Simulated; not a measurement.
**GeSe: geometry relaxation**

- system: GeSe (Fm-3m, 2 atoms in the cell)
- method: DFT PBE, scalar-relativistic, plane waves, PAW, no spin polarisation

The structure was made by a generator, so it may or may not be a known phase.

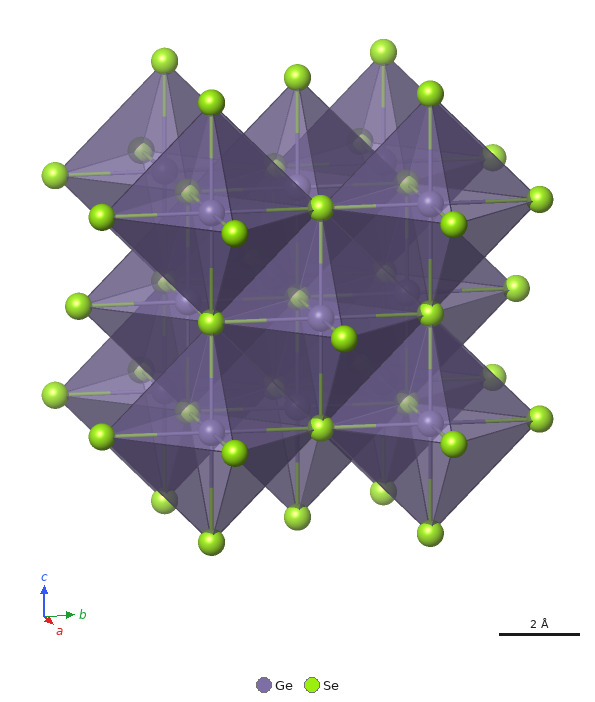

Figure 1. The input geometry (polyhedral view of the cell 4 times as large as that of the calculation, set on its symmetry axes, seen slightly off an axis; polyhedra are completed across the faces of the cell).

### Key numbers

- outcome: converged
- space group (tolerance 0.01 Å): Fm-3m (225)
- electrons treated: 30
- free energy: −9764.4907 eV
- Fermi energy: 9.363 eV
- gap on the k-point mesh: 0.05 eV
- pressure: −0.03 GPa
- final volume: 45.44 Å³
- largest force (length of the vector) at the end: under 0.001 eV/Å
- final cell: a = 4.005 Å, b = 4.005 Å, c = 4.005 Å, α = 60.00°, β = 60.00°, γ = 60.00°
- hardware: 1 thread of Intel Xeon @ 2.70GHz, 189 GiB of memory available, shared host
- wall time: 27 s
- peak memory: 0.48 GiB

### The input
```yaml
crystal:
  lattice:
    - [0.0, 2.8308539385, 2.8308539385]
    - [2.8308539385, 0.0, 2.8308539385]
    - [2.8308539385, 2.8308539385, 0.0]
  atoms:
    - { symbol: Ge, position: [0.0, 0.0, 0.0] }
    - { symbol: Se, position: [0.5, 0.5, 0.5] }
basis:
  ecutwfc: 420
kpoints:
  mp_grid: { grid: [18, 18, 18] }
hamiltonian:
  xc: pbe
scf:
  occupations: { method: gaussian, width: 0.1 }
output:
  forces: true
  stress: true
  eigenvalues: true
  write_density: true
  write_potential: true
  elf: true
  volumetric_format: npy
relax:
  adjacent_minimum: "off"
  f_tol: 0.01
  max_steps: 80
  cell: { stress_tol: 0.05 }
```

Launched with:
```bash
dft run input.yaml --threads 1 --pin off --max-ram 2560MiB --backend cpu --events-out ev --progress --plain --runs-dir out
```

### Log
```
Engine: dft, x86_64-unknown-linux-gnu
Pseudopotentials: kind: paw
Pseudopotential: Ge, paw, valence charge 14, recommended cutoff 420 eV (normal), Ge.paw
Pseudopotential: Se, paw, valence charge 16, recommended cutoff 420 eV (normal), Se.paw
Functional definition: PBE
  parameter kappa = 0.804
  parameter beta = 0.06672455060314922
  exchange = pbe_x(kappa = kappa, mu = beta*pi^2/3)
  correlation = pbe_c(beta = beta)
Crystal: 2 atoms, lattice volume = 45.371 Å³
Basis set: ecut = 420 eV, 893 PW (Γ), exchange–correlation on 54×54×54 points (8 copies of the dense FFT grid, shifted against one another)
Bands: 19, of which v1, the nominal top of the filled ones, is band 15 counted from 1 (14 counted from 0)
Symmetry: 48 space group operations
Space group: Fm-3m (ITA 225), of the structure as read, at distance tolerance 3.6e-5 Å
k-points: 195 of 5832
Non-local potential: Ge, projectors of the file, l = 0: 2, l = 1: 2, l = 2: 3, l = 3: 1
Non-local potential: Se, projectors of the file, l = 0: 2, l = 1: 2, l = 2: 3, l = 3: 1
PAW form: soft (Blöchl's): semilocal exchange-correlation on the pseudo side does not see the compensation charge
PAW one-centre angular grid: Ge, 590 points (default); XC on 64 Gauss nodes
PAW one-centre angular grid: Se, 590 points (default); XC on 64 Gauss nodes
Initial density: superposition of atomic densities (neutral atoms: chi_scale 0, normalization atom), corrected by the library's trained network
Initial wavefunctions: pseudopotential atomic-orbital guess
Functional: x = pbe(κ = 0.804, μ = 0.2195149727645171), c = pbe(β = 0.06672455060314922)
SCF iter   1: F=—  HF=-9764.491691 eV  |F-HF|=—  |Δ(HF+E_count)|=         —  Δρ=2.04e-3  dr2=3.07e-3  ethr=1.77e-3  ⟨swp⟩=5.2  Hψ=16517  notcnv=0
preconditioner: auto → Kerker (q_TF=auto, 2.547 Å⁻¹)  [metal: Δε(μ)=0.048 eV  Ē_g=10.005 eV  σ=0.100 eV  W_gap=0.27  n_scr=14 (ndim 8)  ℏωp=17.4 eV  f_vac=0.014  D(μ)=0.02/eV (n_scr^D=0)]
SCF iter   2: F=—  HF=-9764.490792 eV  |F-HF|=—  |Δ(HF+E_count)|=   8.99e-4  Δρ=1.00e-3  dr2=7.23e-4  ethr=1.02e-5  ⟨swp⟩=2.5  Hψ=7850  notcnv=0
SCF iter   3: F=—  HF=-9764.490710 eV  |F-HF|=—  |Δ(HF+E_count)|=   8.19e-5  Δρ=3.68e-4  dr2=1.03e-4  ethr=2.41e-6  ⟨swp⟩=2.0  Hψ=5588  notcnv=0
SCF iter   4: F=—  HF=-9764.490697 eV  |F-HF|=—  |Δ(HF+E_count)|=   1.32e-5  Δρ=1.51e-4  dr2=5.49e-6  ethr=3.42e-7  ⟨swp⟩=2.0  Hψ=4656  notcnv=0
SCF iter   5: F=—  HF=-9764.490707 eV  |F-HF|=—  |Δ(HF+E_count)|=   9.81e-6  Δρ=2.79e-5  dr2=4.15e-7  ethr=1.83e-8  ⟨swp⟩=2.0  Hψ=6571  notcnv=0
SCF iter   6: F=-9764.490708 eV  HF=-9764.490707 eV  |F-HF|=5.92e-8  |Δ(HF+E_count)|=   4.24e-7  Δρ=9.87e-6  dr2=6.60e-8  ethr=3.33e-10  ⟨swp⟩=8.9  Hψ=28439  notcnv=0
SCF 1 converged in 6 iterations: F = -9764.490708 eV  dr2 = 6.60e-8
  Residual-converged pass: ⟨swp⟩=1.0  Hψ=4490  notcnv=0  max |occ|·‖R‖ = 7.1e-9 eV (tolerance 1.0e-8 eV)  dr2=6.60e-8  dr2_onsite=9.88e-9  max |Δocc| = 1.5e-11
  greatest PAW one-centre occupation: 1.000 electrons in one spin orbital (limit 2), on the Se atom at site 1 (counted from 0), in its partial waves of l = 2
relax step   1: F+E_penalty+E_count = -9764.49070752 eV  Δ(F+E_penalty+E_count) = +0.000e0 eV  max|allowed force component| = 1.874e-30 eV/Å  Δτ_max = 0.0000 Å  P = +0.057 GPa  Ω = 45.371 Å³  (6 SCF iters, dr2 threshold 1.00e-7 eV, accepted)
Crystal: 2 atoms, lattice volume = 45.439 Å³
Initial density: handed on by an earlier stage of this run
Initial wavefunctions: those handed on with the density
iter 1 solved again at ethr=1.88e-8 eV; its pass at ethr=3.10e-3 eV (dr2=5.64e-6 eV) is discarded
SCF iter   1: F=—  HF=-9764.490704 eV  |F-HF|=—  |Δ(HF+E_count)|=         —  Δρ=7.17e-5  dr2=4.88e-6  ethr=1.88e-8  ⟨swp⟩=2.1  Hψ=19287  notcnv=0
preconditioner: auto → Kerker (q_TF=auto, 2.546 Å⁻¹)  [metal: Δε(μ)=0.053 eV  Ē_g=9.986 eV  σ=0.100 eV  W_gap=0.29  n_scr=14 (ndim 8)  ℏωp=17.4 eV  f_vac=0.015  D(μ)=0.02/eV (n_scr^D=0)]
SCF iter   2: F=—  HF=-9764.490707 eV  |F-HF|=—  |Δ(HF+E_count)|=   3.10e-6  Δρ=3.66e-5  dr2=1.33e-6  ethr=1.63e-8  ⟨swp⟩=1.2  Hψ=3748  notcnv=0
SCF iter   3: F=—  HF=-9764.490707 eV  |F-HF|=—  |Δ(HF+E_count)|=   4.03e-7  Δρ=1.39e-5  dr2=1.38e-7  ethr=4.42e-9  ⟨swp⟩=2.9  Hψ=6610  notcnv=0
SCF iter   4: F=—  HF=-9764.490707 eV  |F-HF|=—  |Δ(HF+E_count)|=   5.21e-8  Δρ=6.54e-6  dr2=2.47e-8  ethr=4.59e-10  ⟨swp⟩=2.2  Hψ=5897  notcnv=0
SCF iter   5: F=-9764.490707 eV  HF=-9764.490707 eV  |F-HF|=4.35e-10  |Δ(HF+E_count)|=   1.49e-9  Δρ=1.65e-6  dr2=1.93e-9  ethr=2.69e-11  ⟨swp⟩=6.1  Hψ=17715  notcnv=0
SCF 2 converged in 5 iterations: F = -9764.490707 eV  dr2 = 1.93e-9
relax step   2: F+E_penalty+E_count = -9764.49070652 eV  Δ(F+E_penalty+E_count) = +1.003e-6 eV  max|allowed force component| = 2.630e-30 eV/Å  Δτ_max = 0.0000 Å  P = -0.029 GPa  Ω = 45.439 Å³  energy of the carried Pulay correction = -6.846e-6 eV  (5 SCF iters, dr2 threshold 8.07e-9 eV, accepted)
Initial wavefunctions: pseudopotential atomic-orbital guess (no wavefunctions were taken with the density)
iter 1 solved again at ethr=1.33e-8 eV; its pass at ethr=3.10e-3 eV (dr2=3.98e-6 eV) is discarded
SCF iter   1: F=—  HF=-9764.490710 eV  |F-HF|=—  |Δ(HF+E_count)|=         —  Δρ=1.73e-6  dr2=1.79e-9  ethr=1.33e-8  ⟨swp⟩=3.0  Hψ=26652  notcnv=0
preconditioner: auto → Kerker (q_TF=auto, 2.546 Å⁻¹)  [metal: Δε(μ)=0.053 eV  Ē_g=9.985 eV  σ=0.100 eV  W_gap=0.29  n_scr=14 (ndim 8)  ℏωp=17.4 eV  f_vac=0.015  D(μ)=0.02/eV (n_scr^D=0)]
SCF iter   2: F=—  HF=-9764.490714 eV  |F-HF|=—  |Δ(HF+E_count)|=   4.05e-6  Δρ=1.44e-6  dr2=1.03e-9  ethr=5.98e-12  ⟨swp⟩=2.1  Hψ=6620  notcnv=0
SCF iter   3: F=—  HF=-9764.490714 eV  |F-HF|=—  |Δ(HF+E_count)|=  4.95e-10  Δρ=7.73e-7  dr2=3.83e-10  ethr=3.44e-12  ⟨swp⟩=2.6  Hψ=6586  notcnv=0
SCF iter   4: F=—  HF=-9764.490714 eV  |F-HF|=—  |Δ(HF+E_count)|=  2.96e-10  Δρ=3.06e-7  dr2=6.95e-11  ethr=1.28e-12  ⟨swp⟩=3.0  Hψ=6760  notcnv=0
SCF iter   5: F=-9764.490714 eV  HF=-9764.490714 eV  |F-HF|=1.82e-12  |Δ(HF+E_count)|=  6.00e-11  Δρ=1.15e-7  dr2=5.24e-12  ethr=1.00e-12  ⟨swp⟩=4.0  Hψ=16852  notcnv=0
SCF 3 converged in 5 iterations: F = -9764.490714 eV  dr2 = 5.24e-12
relax step   3: F+E_penalty+E_count = -9764.49071406 eV  Δ(F+E_penalty+E_count) = -7.544e-6 eV  max|allowed force component| = 2.662e-30 eV/Å  Δτ_max = 0.0000 Å  P = -0.029 GPa  Ω = 45.439 Å³  stress off target by 2.90e-2 GPa  SCF on the basis re-selected at this cell (its energy is not comparable with the rows above)  (5 SCF iters)
```

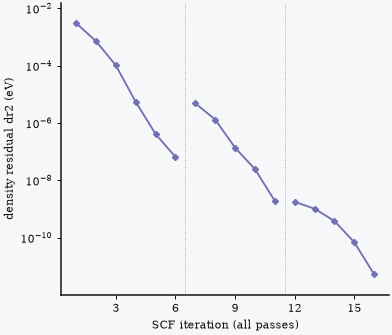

Figure 2. Convergence of the self-consistent field: density residual dr2 against the SCF iteration. The dotted lines part the SCF passes of the relaxation: geometry steps, rejected trials and re-solves on a re-selected basis. The passes take 6, 5 and 5 iterations.

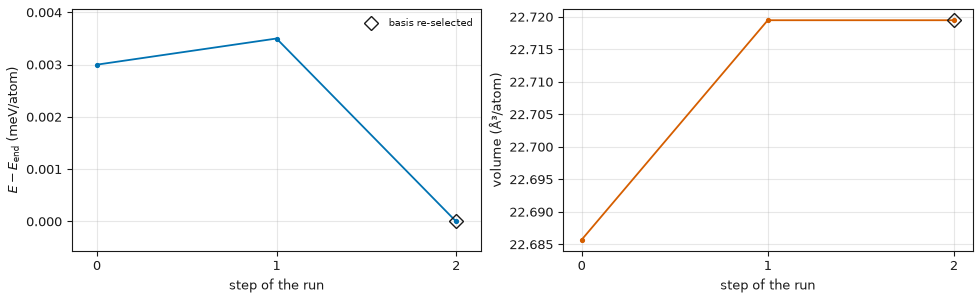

Figure 3. Progress of the relaxation, step by step (the first geometry is step 0 here and step 1 in the log). Over 1 geometry step the energy rises by next to nothing (0.0 meV per atom). All forces vanish by symmetry, so only the cell relaxes. Pressure: 0.06 GPa at the start and −0.03 GPa at the end. The atoms keep their places relative to the cell (all moves are under 0.005 Å). The volume changes by +0.1 %, with a = b = c 5.662 → 5.665 Å (0.0 %). The space group stays Fm-3m (No. 225). A last SCF at the same geometry on a re-selected plane-wave basis shifts the energy by next to nothing (0.0 meV per atom).

```
basis re-selected at this cell: Δ(F+E_penalty+E_count) = -7.544e-6 eV, ΔP = -0.000 GPa vs the last step (what re-selecting the basis moved, of the pressure what is left beyond the Pulay correction that the steps carried, after the strain that the cell walked since its last selection, with what the two solves' SCF thresholds leave and, on support functions, any second-order correction that the steps lacked; it is no measure of the basis error at this ecutwfc). This SCF's stress stands 2.90e-2 GPa from its target on what of the cell is left free (relax.cell.stress_tol is 5.00e-2 GPa) and its largest allowed force component is 2.66e-30 eV/Å (relax.f_tol is 1.00e-2 eV/Å): within both
SCF converged after 5 iterations
Free energy (F): -9764.490714 eV
Harris-Foulkes:  -9764.490714 eV  (|F-HF|=1.82e-12)
Internal energy: -9764.490636 eV  (E = F + TS)
E sigma→0 (E₀):  -9764.490675 eV
Entropy (-TS):   -0.000078 eV (-0.039 meV/atom)
Fermi energy:    9.362905 eV
--- Per-component energies (eV) ---
  E_band       = -513.949052
  E_kinetic    = 226.808354
  E_local      = -4586.253527  (includes V_loc(G=0)·N_el)
  E_nonlocal   = -182.314899
  E_hartree    = 2136.524301
  E_xc         = -179.317679
  E_vxc        = -161.923190  (∫ρ·V_xc dr)
  E_paw        = -3925.366768  (= ΣΔE_a)
  E_vpaw       = -83.314226  (= ΣTr[D̂ρ^β])
  E_aug_tail   = -0.000260  (compensation charges beyond the density's cutoff)
  E_ewald      = -3254.570159
  E_smearing   = -0.000078  (= −TS)
  E_closure    = -0.000000  (closes the sum)
  Σ components = -9764.490714   (vs F -9764.490714, Δ=0.00e0)
--- Forces (eV/Å), atoms counted from 1 ---
  atom   1  Ge     0.00000000     0.00000000     0.00000000
  atom   2  Se    -0.00000000     0.00000000     0.00000000
  max |Σ_I F_I| component: 5.19e-30 eV/Å
--- Stress (GPa, compression-positive) ---
       -0.029015      -0.000000      -0.000000
       -0.000000      -0.029015      -0.000000
       -0.000000      -0.000000      -0.029015
  P = ⅓ Tr σ = -0.0290 GPa (-0.290 kbar)
--- Band table (eV; the first three rows and the last of 195) ---
  k-point 0: bands = ["-38.6958", "-38.6958", "-38.6943", "-38.6943", "-38.6943", "-15.8556", "-15.8556", "-15.8543", "-15.8543", "-15.8543", "-5.4161", "3.7007", "7.0478", "7.0478", "7.0478", "13.2968", "13.2968", "13.2968", "15.3411"]
  k-point 1: bands = ["-38.6958", "-38.6958", "-38.6943", "-38.6943", "-38.6943", "-15.8556", "-15.8556", "-15.8542", "-15.8542", "-15.8542", "-5.3864", "3.5480", "7.0495", "7.0495", "7.1513", "13.1141", "13.1141", "13.1225", "15.3309"]
  k-point 2: bands = ["-38.6958", "-38.6958", "-38.6943", "-38.6943", "-38.6943", "-15.8558", "-15.8558", "-15.8542", "-15.8538", "-15.8538", "-5.2986", "3.1477", "7.0559", "7.0559", "7.4065", "12.6681", "12.6681", "12.6890", "15.3332"]
  k-point 194: bands = ["-38.6958", "-38.6957", "-38.6942", "-38.6942", "-38.6940", "-15.8619", "-15.8552", "-15.8531", "-15.8516", "-15.8480", "-3.6243", "1.0451", "3.8010", "4.1529", "8.1697", "10.6265", "14.4414", "15.0162", "15.9978"]
--- Relaxed structure (2 steps of the walk, 2 accepted, 1 SCFs on fresh bases) ---
  F+E_penalty+E_count = -9764.49071406 eV   max|allowed force component| = 2.662e-30 eV/Å   (the final SCF, on the basis selected at the relaxed cell)
  cell:  # Å, volume = 45.4390 Å³
    - [3.8215290246716924e-35, 2.8322578315583313, 2.8322578315583313]
    - [2.8322578315583313, 3.1846075205597433e-35, 2.8322578315583313]
    - [2.8322578315583313, 2.8322578315583313, 1.9107645123358462e-35]
  atoms:
    - { symbol: Ge, position: [1.1073166155134586e-38, -1.1073166155134592e-37, -1.328779938616151e-37] }
    - { symbol: Se, position: [0.5, 0.5, 0.5] }
```

### Trajectory as extended XYZ (Å, eV, eV/Å), 3 frames, from step=1 to step=3
```
2
Lattice="0.0000 2.8309 2.8309 2.8309 0.0000 2.8309 2.8309 2.8309 0.0000" Properties=species:S:1:pos:R:3:forces:R:3 step=1 energy=-9764.49071 pressure_GPa=0.06
Ge    0.0000    0.0000    0.0000    0.0000   0.0000   0.0000
Se    2.8309    2.8309    2.8309    0.0000   0.0000   0.0000
2
Lattice="0.0000 2.8323 2.8323 2.8323 0.0000 2.8323 2.8323 2.8323 0.0000" Properties=species:S:1:pos:R:3:forces:R:3 step=2 energy=-9764.49071 pressure_GPa=-0.03
Ge    0.0000    0.0000    0.0000    0.0000   0.0000   0.0000
Se    2.8323    2.8323    2.8323    0.0000   0.0000   0.0000
2
Lattice="0.0000 2.8323 2.8323 2.8323 0.0000 2.8323 2.8323 2.8323 0.0000" Properties=species:S:1:pos:R:3:forces:R:3 step=3 energy=-9764.49071 pressure_GPa=-0.03
Ge    0.0000    0.0000    0.0000    0.0000   0.0000   0.0000
Se    2.8323    2.8323    2.8323    0.0000   0.0000   0.0000
```

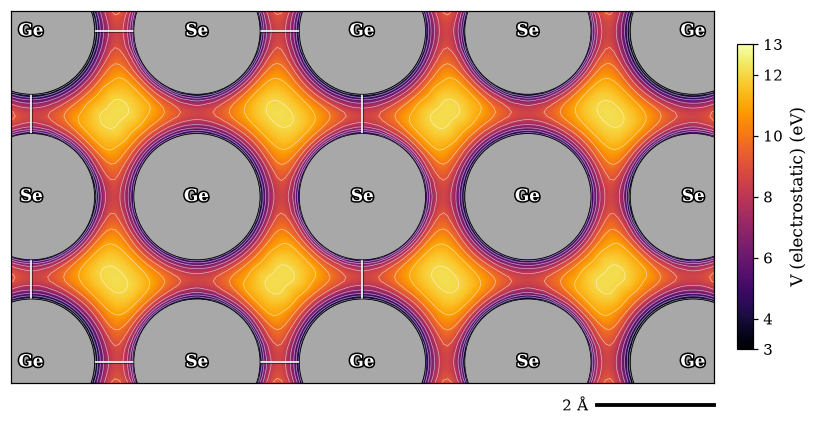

Figure 4. Electrostatic potential energy of an electron on the (001) plane of the conventional cell. Grey discs, where drawn, cover atomic cores. The section cuts through Ge and Se sites. Outside the cores the potential energy rises away from the atoms and is highest about 2.0 Å from the nearest atoms; outside the discs it spans about 9 eV, and its zero is arbitrary. Core electrons are frozen (PAW), so the fields are smoothed inside the atomic spheres.
